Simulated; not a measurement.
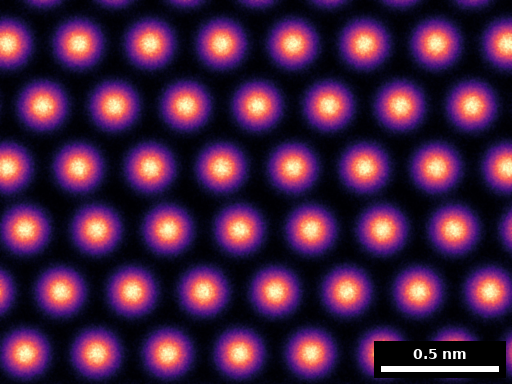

HAADF-like image of Te (Im-3m, No. 229) along [111]. The image is simulated as a sum over atoms of Z^1.7, blurred by a 1.30 Å probe (no channelling). Shot noise was added.

One planar defect was built into the perfect crystal by geometry alone, without relaxation. Host structure: the geometry given to an electronic-structure calculation, possibly off equilibrium; the starting structure was generated, so it need not be a known form of this composition.

### Find the planar defect and say what kind it is.

A planar fault (a stacking fault) runs horizontally about 9 Å below the top edge. The part above it is shifted along the boundary by 1/4 of the 3.07 Å repeat of the rows (0.8 Å to the right, the same as 2.3 Å to the left); both parts keep the same orientation.

Cost: the calculation behind this needed 1.2 s (wall time) on 2 threads of Intel Xeon Platinum 8488C (Sapphire Rapids). The host was shared, and the program was a development build.
